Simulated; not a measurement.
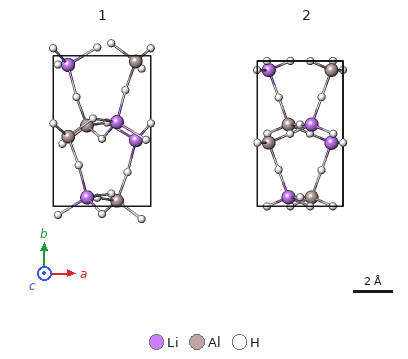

Two geometries of solid LiAlH4 (a generated structure, set up in P2_12_12_1) (coarse preliminary run), drawn at one scale. One is the start of a relaxation, the other its converged end. The picture is a ball-and-stick view of the cell of the calculation, seen along the c axis.

The calculation used DFT PBE, scalar-relativistic, plane waves, PAW. (plane-wave cutoff 420 eV; k-point mesh 4 × 4 × 2; occupations gaussian; smearing width 0.1 eV; no spin polarisation; cell and atoms relaxed; force threshold 0.04 eV/Å; at most 70 steps)

Which one is relaxed?

Structure 1 is the relaxed one. The largest moves relative to the cell, 0.88 Å, are those of H atoms. By element the largest moves are H 0.88 Å, Al 0.26 Å, Li 0.09 Å. Cell: a 4.410 → 5.018 Å (+13.8 %), b 7.474 → 7.734 Å (+3.5 %), c 8.092 → 8.758 Å (+8.2 %). Volume +27.4 %. Some distances before and after: H–Li 1.412 → 1.810 Å, H–Li 1.437 → 1.818 Å, H–Li 1.503 → 1.800 Å, Al–H 1.389 → 1.627 Å. Bond angles that change, for instance: Li–H–Al 180.0° → 127.0°, Li–H–Al 180.0° → 130.5°, Li–H–Al 180.0° → 131.6°. The space group stays P2_12_12_1 (No. 19). The energy falls by 11.603 eV per cell of the calculation in 8 accepted moves (9 points after the start). The largest force component goes from 2 to 0.0056 eV/Å. The pressure goes from 24.26 to 0.26 GPa. At 1 point the geometry stayed and the basis and grid were re-selected for the new cell (energy shift of 0.119 eV per cell of the calculation at most each time).

Run time: the PBE cell relaxation behind this (24 atoms in its input) took 3.6 min of wall time on one thread of Arm Neoverse V1, with a peak memory of 0.55 GiB. Command: `dft run input.yaml --threads 1 --pin off --max-ram 2560MiB --backend cpu --events-out ev --progress --plain --runs-dir out`. The host was shared with other jobs. The program was a development build.
